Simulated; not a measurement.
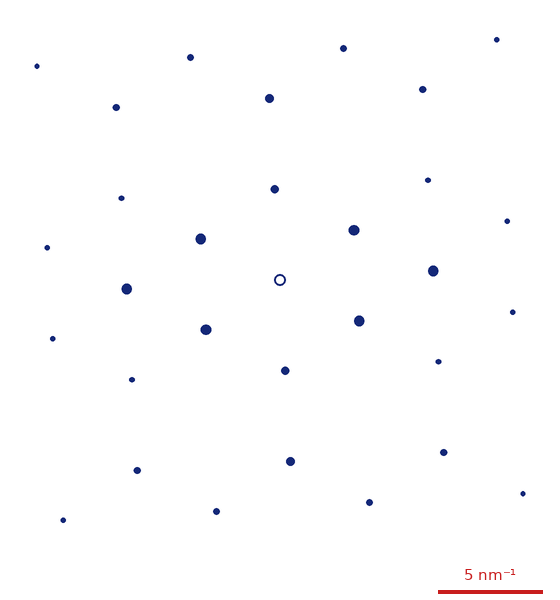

Kinematic zone-axis pattern, calculated for 80 keV electrons with B = 0.5 Å².

It belongs to Si, space group R-3m (No. 166), a = 2.702 Å, c = 20.521 Å (hexagonal axes). Structure: the geometry relaxed with the program, DFT PBE, scalar-relativistic, plane waves, PAW; the starting structure was generated, so it need not be a known form of this composition.

```
Si
1.0
     2.70209    0.00000    0.00000
    -1.35104    2.34008    0.00000
     0.00000    0.00000   20.52137
Si
9
Direct
  0.00000 0.00000 0.00000
  0.33333 0.66667 0.88897
  0.00000 0.00000 0.77770
  0.66667 0.33333 0.33333
  0.00000 0.00000 0.22230
  0.66667 0.33333 0.11103
  0.33333 0.66667 0.66667
  0.66667 0.33333 0.55563
  0.33333 0.66667 0.44437
```

### Determine the zone axis from the geometry of the pattern.

The spots form a centred rectangular net (close to hexagonal) with both shortest vectors at d = 2.33 Å, 61.3° apart. They index as 0 1 -1 and -1 1 1, so the zone axis is [211] (or an equivalent direction of <211>).

### Which reflections of this zone are missing, and why?

Reflections such as 1 1 -3, 2 -1 -3 are allowed by the space group alone, but for these atoms absent or too weak to see.

The PBE cell relaxation behind this (3 atoms in its input) took 2.5 min of wall time on one thread (processor not recorded). The program was a development build.
